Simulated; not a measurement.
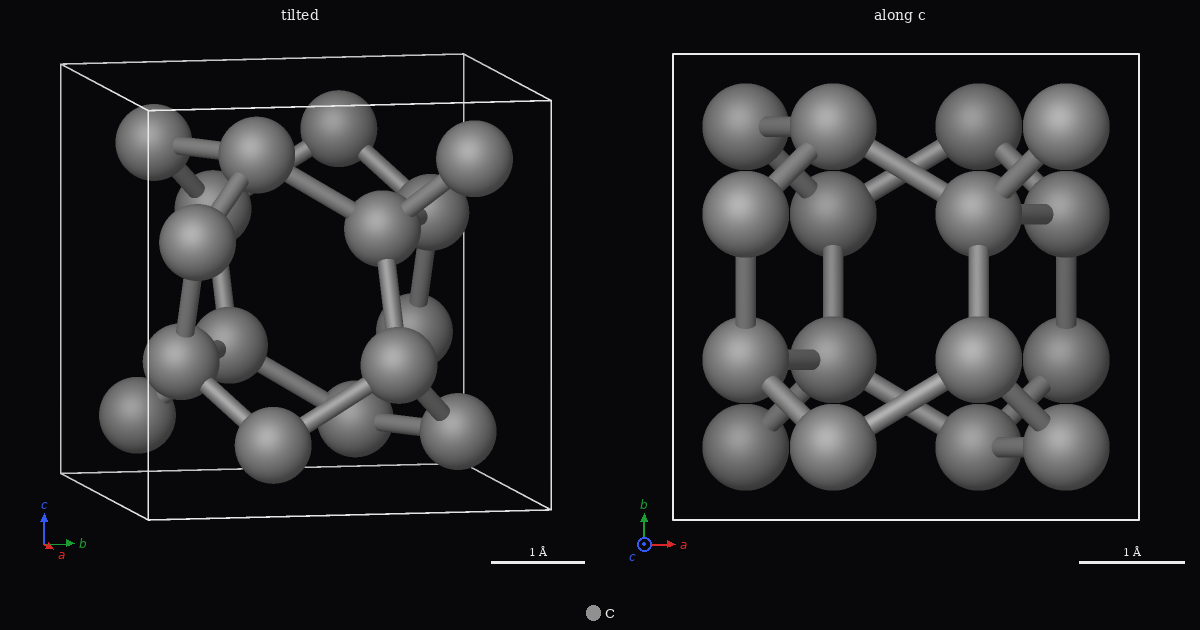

We look at a ball-and-stick model of the crystal slightly off an axis and along the c axis. The wireframe shows the conventional unit cell.

C, space group Ia-3 (No. 206), a = 4.48 Å, b = 4.48 Å, c = 4.48 Å, α = 90.00°, β = 90.00°, γ = 90.00°.

Results below were computed with DFT PBE, scalar-relativistic, plane waves, PAW; the settings were plane waves to 420 eV, k-points about 0.25 Å⁻¹ apart, Gaussian smearing of 0.02 eV, no spin polarisation.

Does it come out as a metal, or with a gap?

Answer. A semiconductor at this level, with a gap of 2.47 eV on the k-mesh (the true edges may lie between mesh points, so the gap can be somewhat smaller).

It derives from a structure type filled with this element by a generator (whether the element takes this form wasn't checked). The structure drawn was relaxed with the program, DFT PBE, scalar-relativistic, plane waves, PAW.

Time and hardware: the PBE cell relaxation behind this (8 atoms in its input) took 5.8 s of wall time on one thread of Arm Neoverse V2, with a peak memory of 0.31 GiB. The host was shared with other jobs. The program was a development build.
